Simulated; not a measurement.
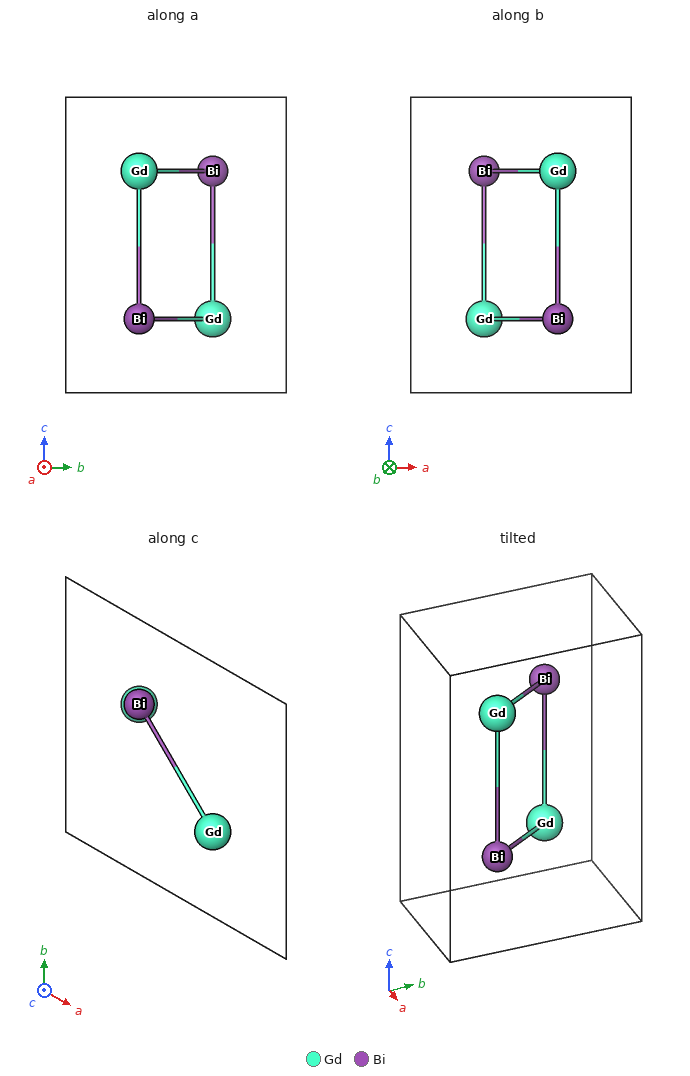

This ball-and-stick model is shown along the a axis, along the b axis, along the c axis and slightly off an axis. The edges of the conventional unit cell are marked.

Lattice parameters: a = 5.476 Å, b = 5.476 Å, c = 6.348 Å, α = 90.00°, β = 90.00°, γ = 120.00°.

**Give the structure in the form of a table of Wyckoff sites.**

Space group P6_3/mmc (No. 194).
| atom | site | x | y | z |
| --- | --- | --- | --- | --- |
| Gd | 2c | 0.6667 | 0.3333 | 0.7500 |
| Bi | 2d | 0.6667 | 0.3333 | 0.2500 |

The model was built from a structure type filled with these elements by a generator (whether the compound takes this form wasn't checked). The geometry comes from a coarse first relaxation with the program, DFT PBE+U, scalar-relativistic, plane waves, PAW.

Cost: the PBE+U fixed-volume relaxation behind this (4 atoms in its input) took 37 s (wall time) on 2 threads of Arm Neoverse V2, with a peak memory of 0.56 GiB. The host was shared with other jobs. The program was a development build.
